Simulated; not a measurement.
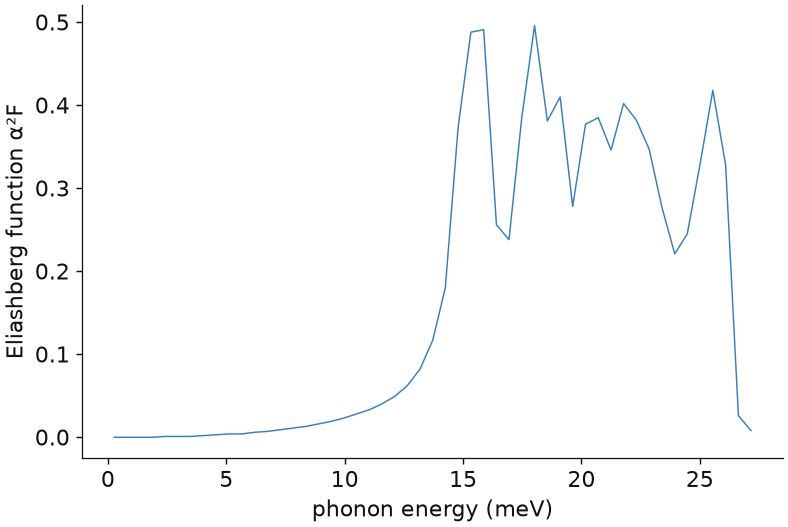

Plotted: Eliashberg function α²F against phonon energy.

How it was computed, with an electronic-structure code: plane-wave density functional theory, PAW datasets, Methfessel-Paxton smearing 0.2 eV: Eliashberg function alpha2F from a displaced supercell, averaged over each step of the axis. Level: PBEsol, no spin polarisation.

Q: For which of these solids was it computed?
A. Os, P6_3/mmc (No. 194), 13.9 Å³/atom
B. YbPd, Pm-3m (No. 221), 20.1 Å³/atom
C. SrHg, Pm-3m (No. 221), 30.0 Å³/atom

A: A, Os: Eliashberg function α²F from 0.000 to 0.496. The others give: SrHg, Eliashberg function α²F from 0.000 to 0.460; YbPd, Eliashberg function α²F from 0.000 to 0.049.

For Os, limits of the calculation: no spin-orbit coupling, which matters for these elements; not converged in the fine mesh; small supercell, couplings not converged in it.

For SrHg, limits of the calculation: no spin-orbit coupling, which matters for these elements; not converged in the fine mesh; small supercell, couplings not converged in it.

For YbPd, limits of the calculation: 4f levels without a Hubbard U lie too near the Fermi level; no spin-orbit coupling, which matters for these elements; not converged in the fine mesh; small supercell, couplings not converged in it.

Timing: 3 timed runs behind this (PBEsol phonon) took 51 s to 5.6 min of wall time each, on 8 threads of AMD EPYC 7R43 (Zen 3) or Arm Neoverse V2. Launch command: `dft run input.yaml --threads 8 --pin off --max-ram 15360MiB --backend cpu --events-out ev --progress --plain --runs-dir out`. The hosts were shared, so the times are rough. The program was a development build.
